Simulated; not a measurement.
Run report: FePt, band-structure calculation

- system: FePt (P4/mmm, 2 atoms in the cell)
- method: DFT PBE, scalar-relativistic, plane waves, PAW, spin-polarised

The structure was made by a generator, so it may or may not be a known phase. Figures and captions count atoms from 1; the log counts them from 0 in places.

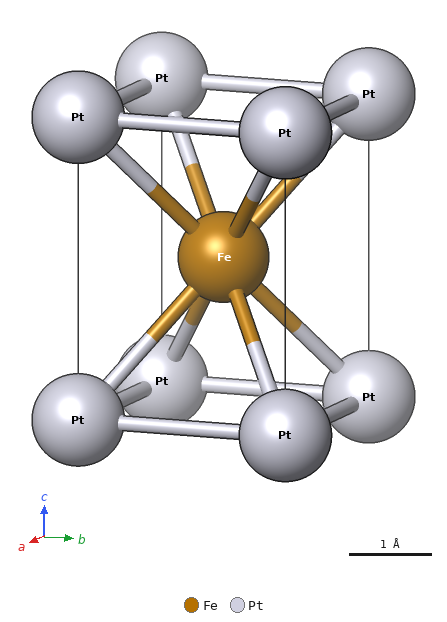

**Figure 1.** The input geometry (ball-and-stick view of the cell of the calculation, seen slightly off an axis). An atom can appear more than once, as a periodic image.

Input
```yaml
crystal:
  lattice:
    - [2.729103282, 0.0, 0.0]
    - [0.0, 2.729103282, 0.0]
    - [0.0, 0.0, 3.7652258568]
  atoms:
    - { symbol: Fe, position: [0.5, 0.5, 0.5], spin: 3.28 }
    - { symbol: Pt, position: [0.0, 0.0, 0.0], spin: 0.42 }
basis:
  ecutwfc: 420
kpoints:
  mp_grid: { grid: [20, 20, 14] }
  band_path:
    path:
      - [[0.0, 0.0, 0.0], [0.0, 0.5, 0.0], [0.5, 0.5, 0.0], [0.0, 0.0, 0.0], [0.0, 0.0, 0.5], [0.0, 0.5, 0.5], [0.5, 0.5, 0.5], [0.0, 0.0, 0.5]]
      - [[0.0, 0.5, 0.0], [0.0, 0.5, 0.5]]
      - [[0.5, 0.5, 0.0], [0.5, 0.5, 0.5]]
    npoints: 14
hamiltonian:
  xc: pbe
scf:
  occupations: { method: gaussian, width: 0.1 }
  n_extra_bands: 6
output:
  forces: true
  stress: true
  eigenvalues: true
  populations: true
  dos: { projected: true, de: 0.02, nscf_kmesh: { grid: [24, 24, 17] } }
  bader: true
  write_density: true
  write_potential: true
  elf: true
  volumetric_format: npy
magnetization:
  spin_polarized: true
checkpoint:
  read: start.run
  write: ck
  compress: false
  write_wavefunctions: false
  write_every: 100000
```

Hardware: 4 threads of Intel Xeon @ 2.50GHz (Skylake/Cascade Lake), 189 GiB of memory available, shared host.

Launch command:
```bash
dft run input.yaml --threads 4 --pin off --max-ram 8192MiB --backend cpu --events-out ev --progress --plain --runs-dir out
```

Output
```
Warning: checkpoint.read: spin seed differs: saved 0e36e50d5c66…, current 168c730ade86…; the loaded state replaces the seed-built initial guess (but the starting_ns of a DFT+U solve that opens without the state's occupation matrices), so the run may converge into the producing seed's basin, or, where the symmetry group that follows from this deck's starting moments and starting_ns does not hold the saved magnetisation, lose that magnetisation at its first build. Where atoms have moved since the state was saved, this difference can also decide whether moments are moved with them. A self-consistent run of this deck without the state starts from its starting moments and, under a DFT+U term, its starting_ns
scf.n_extra_bands = 6 over 17 filled bands (N_el = 34.0): the run solves 23 bands
Engine: dft, x86_64-unknown-linux-gnu
Pseudopotentials: kind: paw
Pseudopotential: Fe, paw, valence charge 16, recommended cutoff 420 eV (normal), Fe.paw
Pseudopotential: Pt, paw, valence charge 18, recommended cutoff 420 eV (normal), Pt.paw
Functional definition: PBE
  parameter kappa = 0.804
  parameter beta = 0.06672455060314922
  exchange = pbe_x(kappa = kappa, mu = beta*pi^2/3)
  correlation = pbe_c(beta = beta)
Crystal: 2 atoms, lattice volume = 28.043 Å³
Basis set: ecut = 420 eV, 553 PW (Γ), exchange–correlation on 40×40×54 points (8 copies of the dense FFT grid, shifted against one another)
Bands: 23, of which v1, the nominal top of the filled ones, is band 17 counted from 1 (16 counted from 0)
Symmetry: 16 space group operations
Space group: P4/mmm (ITA 123), of the structure as read, at distance tolerance 3.0e-5 Å
Magnetic group: BNS 123.339 (UNI 999), of the structure as read, at distance tolerance 3.0e-5 Å
k-points: 528 of 5600
Non-local potential: Fe, projectors of the file, l = 0: 3, l = 1: 2, l = 2: 3, l = 3: 1
Non-local potential: Pt, projectors of the file, l = 0: 3, l = 1: 2, l = 2: 2, l = 3: 1
PAW form: soft (Blöchl's): semilocal exchange-correlation on the pseudo side does not see the compensation charge
PAW one-centre angular grid: Fe, 590 points (default); XC on 64 Gauss nodes
PAW one-centre angular grid: Pt, 590 points (default); XC on 64 Gauss nodes
Initial density: read from a saved state, or passed on in memory by an earlier SCF of this step, an earlier step, the calling program or the single point that the run made first
Stability of the state it starts from, as read at its close in the collinear treatment: not read negative (Ritz values of 1 − χ₀K, real part plus size of imaginary part, from 0.59 to 1.0, by its mixing steps under the symmetry group of the SCF that read it); its run was given moments
Starting moments: Σ|m| = 3.7 μB on 2 of 2 sites; this step starts from the density that it was given
Initial wavefunctions: pseudopotential atomic-orbital guess
Functional: x = pbe(κ = 0.804, μ = 0.2195149727645171), c = pbe(β = 0.06672455060314922)
iter 1 solved again at ethr=1.78e-8 eV; its pass at ethr=3.10e-3 eV (dr2=6.04e-6 eV) is discarded
SCF iter   1: F=—  HF=-17003.963498 eV  |F-HF|=—  |Δ(HF+E_count)|=         —  Δρ=7.96e-7 (↑7.01e-7 ↓7.96e-7)  dr2=5.46e-10  dr2_m=3.08e-12  M=3.296 μB ∫|m|=3.475 μB  β_m=0.30  ethr=1.78e-8  ⟨swp⟩=3.0  Hψ=162840  notcnv=0
preconditioner: auto → none  [metal: Δε(μ)=0.012 eV  Ē_g=9.517 eV  σ=0.100 eV  W_gap=0.07  n_scr=6 (ndim 8)  ℏωp=29.7 eV  f_vac=0.000  D(μ)=1.27/eV (n_scr^D=14)]
SCF iter   2: F=-17003.963498 eV  HF=-17003.963498 eV  |F-HF|=3.07e-9  |Δ(HF+E_count)|=   1.14e-9  Δρ=2.03e-6 (↑1.22e-6 ↓2.03e-6)  dr2=3.14e-9  dr2_m=5.20e-11  M=3.296 μB ∫|m|=3.475 μB  ethr=1.61e-12  ⟨swp⟩=8.0  Hψ=130424  notcnv=0
SCF 1 converged in 2 iterations: F = -17003.963498 eV  dr2 = 3.14e-9
  greatest PAW one-centre occupation: 1.003 electrons in one spin orbital (limit 2), on the Fe atom at site 0 (counted from 0), in its partial waves of l = 1
NSCF: frozen V_eff on 129 k-points
NSCF: frozen V_eff on 819 k-points
SCF converged after 2 iterations
Magnetization: 3.2963 μB (18.6482 up, 15.3518 down)
Absolute magnetization: 3.4756 μB (∫|ρ↑−ρ↓|, with the PAW one-centre terms)
Spin contamination: 0.0915 ħ² per cell (⟨S²⟩ above its minimum at these occupations)
Per-site moments (μB) at R_I (Å): [(2.9808890278293987, 1.1120860612140744), (0.382980284020786, 1.1120860612140744)]
Free energy (F): -17003.963498 eV
Harris-Foulkes:  -17003.963498 eV  (|F-HF|=3.07e-9)
Internal energy: -17003.957154 eV  (E = F + TS)
E sigma→0 (E₀):  -17003.960326 eV
Entropy (-TS):   -0.006344 eV (-3.172 meV/atom)
Fermi energy:    20.152542 eV
--- Per-component energies (eV) ---
  E_band       = -380.073426
  E_kinetic    = 983.470715
  E_local      = -3688.944565  (includes V_loc(G=0)·N_el)
  E_nonlocal   = 422.063520
  E_hartree    = 1473.493738
  E_xc         = -378.758441
  E_vxc        = -453.394104  (∫ρ·V_xc dr)
  E_paw        = -10822.165906  (= ΣΔE_a)
  E_vpaw       = -590.259683  (= ΣTr[D̂ρ^β])
  E_aug_tail   = 0.001111  (compensation charges beyond the density's cutoff)
  E_ewald      = -4993.117326
  E_smearing   = -0.006344  (= −TS)
  E_closure    = 0.000000  (closes the sum)
  Σ components = -17003.963498   (vs F -17003.963498, Δ=0.00e0)
--- Forces (eV/Å), atoms counted from 1 ---
  atom   1  Fe     0.00000000    -0.00000000     0.00000000
  atom   2  Pt    -0.00000000     0.00000000     0.00000000
  max |Σ_I F_I| component: 3.63e-29 eV/Å
--- Stress (GPa, compression-positive) ---
       -0.001580       0.000000       0.000000
        0.000000      -0.001580       0.000000
        0.000000       0.000000      -0.007744
  P = ⅓ Tr σ = -0.0036 GPa (-0.036 kbar)
--- Band table (eV; the first three rows and the last of 1056) ---
  k-point 0 ↑: bands = ["-78.4647", "-68.7057", "-34.9127", "-34.6178", "-34.6178", "-32.6739", "-32.5782", "-32.5782", "10.6431", "13.8869", "14.0745", "16.7632", "16.7632", "17.2191", "18.0584", "18.1902", "19.6312", "19.7317", "19.7317", "22.2413", "29.5071", "31.7810", "31.7810"]
  k-point 1 ↑: bands = ["-78.4647", "-68.7057", "-34.9123", "-34.6177", "-34.6177", "-32.6749", "-32.5784", "-32.5784", "10.7055", "13.9136", "14.0923", "16.7884", "16.7884", "17.1916", "18.0683", "18.1598", "19.6192", "19.6732", "19.6732", "21.9132", "29.9110", "31.9108", "31.9108"]
  k-point 2 ↑: bands = ["-78.4647", "-68.7057", "-34.9110", "-34.6174", "-34.6174", "-32.6775", "-32.5787", "-32.5787", "10.8892", "13.9901", "14.1437", "16.8637", "16.8637", "17.1133", "18.0717", "18.0969", "19.5066", "19.5066", "19.5849", "21.1057", "30.9403", "32.2895", "32.2895"]
  k-point 527 ↓: bands = ["-78.1922", "-65.2653", "-32.5533", "-32.5533", "-32.3295", "-31.4347", "-31.4145", "-31.4145", "14.3239", "15.5688", "15.5688", "18.2662", "18.6447", "18.8570", "18.8570", "20.9685", "21.1054", "21.9225", "27.6612", "27.6612", "28.6141", "28.8852", "28.8963"]
--- Löwdin populations: 2 sites ---
  site symbol       q [e]    m [muB]
     0     Fe     15.5801     2.9730
     1     Pt     18.0347     0.4155
  spilling = 0.011328 (of n_electrons = 34.000000)
--- Bader charges: 2 sites ---
  site symbol  charge [e]  shift [e]    m [muB]
     0     Fe      0.6581     0.0013     2.9860
     1     Pt     -0.6581     0.0013     0.3103
  estimated error of the sums over rays = 3.3e-4 e
```

File bader_charges.tsv
```
# site	symbol	x_ang	y_ang	z_ang	partial_charge_e	electrons	volume_ang3	relative_density_drop	shared_charge_e	partial_wave_shift_e	spin_moment_mub
# quadrature_error_electrons = 3.3e-4
0	Fe	1.3646	1.3646	1.8826	0.65810	25.34190	10.43	-	0.65810	0.00133	2.98596
1	Pt	0.0000	0.0000	0.0000	-0.65810	78.65810	17.61	-	-0.65810	0.00133	0.31035
```

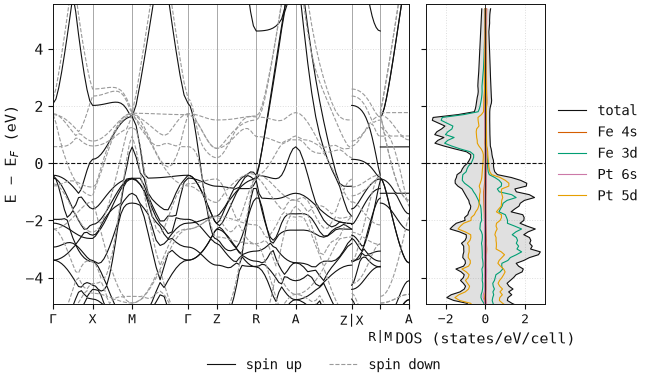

**Figure 2.** Band structure along Γ–X–M–Γ–Z–R–A–Z|X–R|M–A and density of states (projected on Löwdin-orthogonalised atomic shells), with energies from the Fermi level. Bands cross the Fermi level: a metal at this level of theory.

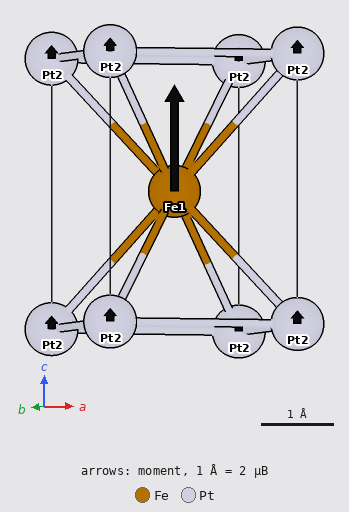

**Figure 3.** Magnetic moments of the sites as black arrows (ball-and-stick view of the cell of the calculation, seen at an oblique angle; atoms are numbered from 1 in the order of the input); small moments hardly show. The run is collinear, so the axis drawn is arbitrary. Site moments: Fe1 (2.98 μB); Pt2 (0.38 μB). They are counted near the atoms and needn't add up to the moment of the cell.

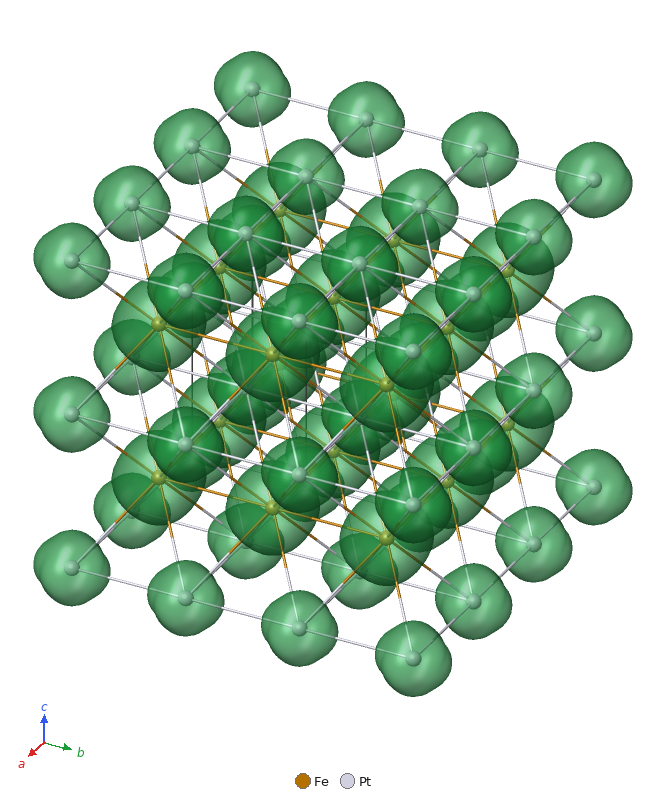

**Figure 4.** Isosurfaces of the spin density at +0.08 (green) and −0.08 e/Å³ (red), seen at an oblique angle. Sticks mark near contacts. The outline is the cell set on symmetry axes. The cell of the calculation (2 atoms) carries 3.3 μB net. Only one sign reaches the isovalue. The plotted fields are those of the smooth pseudo-waves, so they aren't physical inside the PAW spheres.

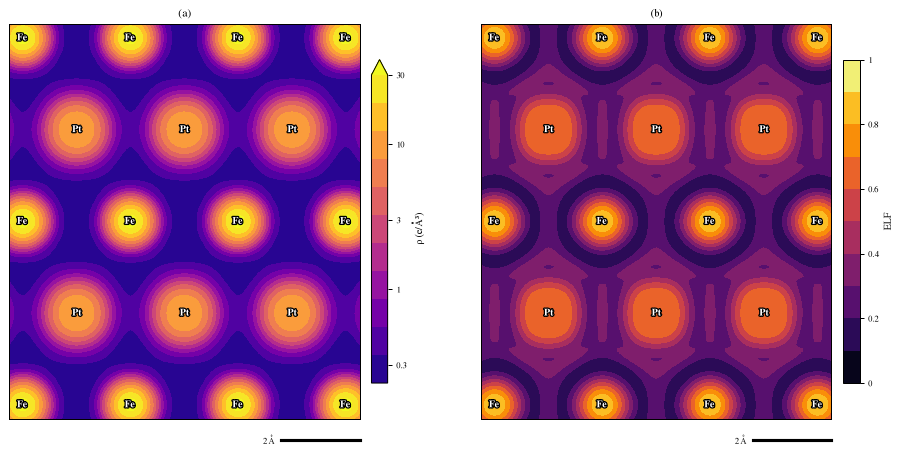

**Figure 5.** (a) valence pseudo-density; (b) ELF on the (011̄) plane of the conventional cell. The section cuts through Fe and Pt sites. Fe–Pt (2.70 Å): ρ at the midpoint is about 0.34 e/Å³; the ELF is about 0.30 at the midpoint (no localised pair between them). Fe–Fe (2.73 Å): ρ at the midpoint is about 0.23 e/Å³; the ELF is about 0.25 at the midpoint; no shared electron pair. Pt–Pt (2.73 Å): ρ at the midpoint is about 0.41 e/Å³; the ELF is about 0.30 at the midpoint; no localised pair between them. Away from the nuclei the density in this plane falls to 0.23 e/Å³ at its lowest. The strong features right at Fe and Pt lie inside the PAW spheres (semicore, d or f shells) and say nothing about bonding.

Summary

- outcome: converged
- space group (tolerance 0.01 Å): P4/mmm (123)
- electrons treated: 34
- free energy: −17003.9635 eV
- Fermi energy: 20.153 eV
- gap on the k-point mesh: none (metallic)
- net moment of the cell: 3.30 μB
- integrated absolute moment: 3.48 μB
- pressure: 0.00 GPa
- largest force (length of the vector): under 0.001 eV/Å
- wall time: 45 s (CPU time 2.7 min)
- peak memory: 0.78 GiB

The program warns: no lower state was ruled out. Spin–orbit coupling is left out, which matters for Pt.
